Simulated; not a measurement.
**Cu: 5 runs along one coordinate**

System: Cu (3 atoms in the cell).
Method: DFT, RPBE, plane waves (420 eV) with PAW, scalar-relativistic, no spin polarisation.

The 5 runs differ only in the geometry, by an even scaling of the cell at fixed fractional positions.

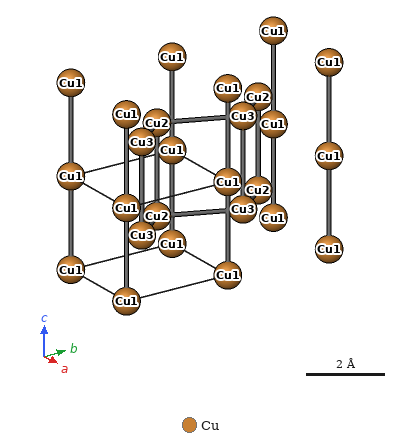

Figure 1. The structure of run 3 (ball-and-stick view of the cell of the calculation, repeated 1 × 2 × 2, seen slightly off an axis; atoms are numbered from 1 in the order of the input).

## Input of run 3
```yaml
crystal:
  lattice:
    - [4.1195682924, 0.0, 0.0]
    - [-2.0597841462, 3.5676507938, 0.0]
    - [0.0, 0.0, 2.4749086687]
  atoms:
    - { symbol: Cu, position: [0.0, 0.0, 0.0] }
    - { symbol: Cu, position: [0.3333333333, 0.6666666667, 0.5] }
    - { symbol: Cu, position: [0.6666666667, 0.3333333333, 0.5] }
hamiltonian:
  xc: rpbe
  pseudopotentials:
    kind: paw
    paw:
      Cu: "pseudopotentials/Cu.paw"
basis:
  ecutwfc: 420
  fft_grid_basis: typed
kpoints:
  mp_grid: { grid: [10, 10, 14], shift: [0, 0, 0] }
magnetization:
  spin_polarized: false
scf:
  occupations: { method: fermi_dirac, width: 0.1 }
  lower_state_search: "off"
output:
  stress: true
```

Lattice vectors (Å) and fractional positions of run 3:
```
   4.119568    0.000000    0.000000
  -2.059784    3.567651    0.000000
   0.000000    0.000000    2.474909
Cu  0.000000  0.000000  0.000000
Cu  0.333333  0.666667  0.500000
Cu  0.666667  0.333333  0.500000
```

Run 2 differs from it as follows:
```diff
-    - [4.1195682924, 0.0, 0.0]
-    - [-2.0597841462, 3.5676507938, 0.0]
-    - [0.0, 0.0, 2.4749086687]
+    - [4.0615384741, 0.0, 0.0]
+    - [-2.030769237, 3.517395497, 0.0]
+    - [0.0, 0.0, 2.4400461563]
```

## Results, with one run withheld

```tsv
run	volume per atom (Å³)	free energy per atom, from the lowest run given (meV)	pressure (GPa)
1	11.114	86.70	20.85
2	11.620	?	?
3	12.125	8.09	5.34
4	12.630	0.00	0.00
5	13.640	25.38	−7.44
```

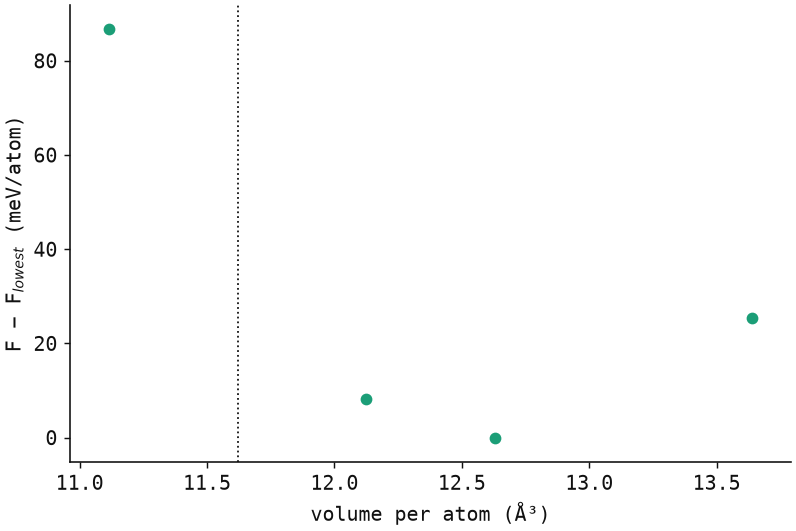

Figure 2. Free energy per atom of the runs given; the dotted line marks run 2.

What should run 2 give?

A quadratic polynomial in V^(−2/3) (the Birch–Murnaghan form), fitted to the 4 runs given, misses them by at most 0.35 meV per atom. With x = V^(−2/3) − 0.18746 Å⁻², it reads F = 2.9923 + 2057.6 x + 3.1612e+05 x² (meV per atom). At run 2 it gives 35.95 meV per atom, and the run itself gives 35.23. The slope of the fit gives a pressure −dF/dV of 12.14 GPa there, and the run prints 12.15 GPa. The fit has its minimum at 12.649 Å³ per atom, where V d²F/dV² gives 121 GPa. Cell shape and fractional positions are held, so this is the stiffness under even scaling; the relaxed bulk modulus wasn't computed.

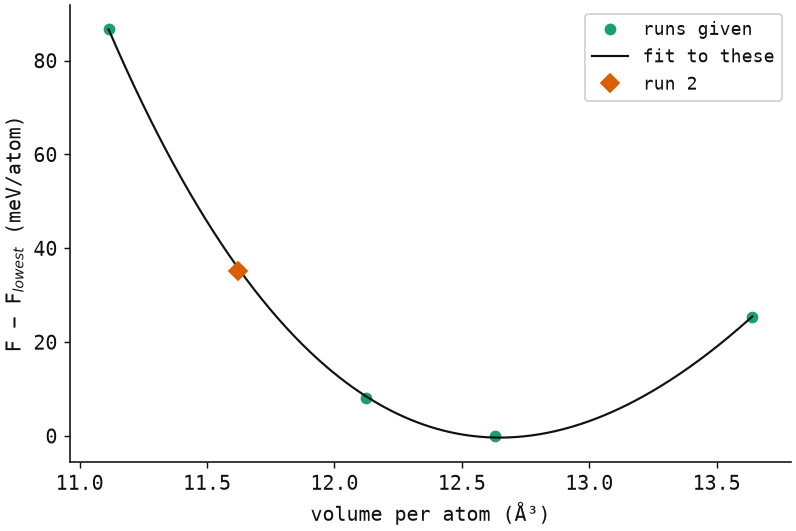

Figure 3. The fit and the withheld run.

## Output, shortened to warnings, some set-up lines, iterations and results (run 2)
```
Basis set: ecut = 420 eV, 669 PW (Γ)
Symmetry: 24 space group operations
k-points: 112 of 1400
Initial density: superposition of atomic densities (neutral atoms: chi_scale 0, normalization atom), corrected by the library's trained network
[...]
SCF iter   1: F=—  HF=-19890.791760 eV  |F-HF|=—  |Δ(HF+E_count)|=         —  Δρ=1.01e-2  dr2=1.81e-2  ethr=1.77e-3  ⟨swp⟩=5.0  Hψ=11978  notcnv=0
SCF iter   2: F=—  HF=-19890.788486 eV  |F-HF|=—  |Δ(HF+E_count)|=   3.27e-3  Δρ=2.57e-3  dr2=1.34e-3  ethr=3.17e-5  ⟨swp⟩=2.3  Hψ=6169  notcnv=0
SCF iter   3: F=—  HF=-19890.788356 eV  |F-HF|=—  |Δ(HF+E_count)|=   1.30e-4  Δρ=7.53e-4  dr2=1.00e-4  ethr=2.36e-6  ⟨swp⟩=1.2  Hψ=3743  notcnv=0
SCF iter   4: F=—  HF=-19890.788355 eV  |F-HF|=—  |Δ(HF+E_count)|=   1.15e-6  Δρ=8.66e-5  dr2=1.15e-6  ethr=1.76e-7  ⟨swp⟩=2.2  Hψ=5130  notcnv=0
SCF iter   5: F=—  HF=-19890.788358 eV  |F-HF|=—  |Δ(HF+E_count)|=   3.28e-6  Δρ=4.24e-5  dr2=2.50e-7  ethr=2.01e-9  ⟨swp⟩=2.0  Hψ=6748  notcnv=0
SCF iter   6: F=-19890.788358 eV  HF=-19890.788358 eV  |F-HF|=1.01e-8  |Δ(HF+E_count)|=   1.64e-7  Δρ=8.18e-6  dr2=1.14e-8  ethr=1.75e-10  ⟨swp⟩=4.6  Hψ=14308  notcnv=0
SCF 1 converged in 6 iterations: F = -19890.788358 eV  dr2 = 1.14e-8
SCF converged after 6 iterations
Free energy (F): -19890.788358 eV
Harris-Foulkes:  -19890.788358 eV  (|F-HF|=1.01e-8)
Internal energy: -19890.756442 eV  (E = F + TS)
E sigma→0 (E₀):  -19890.772400 eV
Entropy (-TS):   -0.031916 eV (-10.639 meV/atom)
Fermi energy:    17.291305 eV
--- Per-component energies (eV) ---
  E_band       = -1054.285402
  E_kinetic    = 900.402613
  E_local      = -12093.714414  (includes V_loc(G=0)·N_el)
  E_nonlocal   = 1168.645178
  E_hartree    = 5335.719377
  E_xc         = -269.375192
  E_vxc        = -347.195789  (∫ρ·V_xc dr)
  E_paw        = -5004.495237  (= ΣΔE_a)
  E_vpaw       = -1353.867005  (= ΣTr[D̂ρ^β])
  E_aug_tail   = 0.000789  (compensation charges beyond the density's cutoff)
  E_ewald      = -9927.812771
  E_core_change = -0.126783  (= ΣΔE_core)
  E_smearing   = -0.031916  (= −TS)
  E_closure    = 0.000000  (closes the sum)
  Σ components = -19890.788358   (vs F -19890.788358, Δ=0.00e0)
--- Stress (GPa, compression-positive) ---
       12.362945       0.000000       0.000000
        0.000000      12.362945       0.000000
        0.000000       0.000000      11.729328
  P = ⅓ Tr σ = 12.1517 GPa (121.517 kbar)
```

Time and hardware: 5 timed runs behind this (RPBE equation of state; inputs of 3 atoms) took 3.2 to 4.7 s of wall time each (median 3.7 s), on 2 threads of Arm Neoverse V2. The hosts were shared, and the program was a development build.
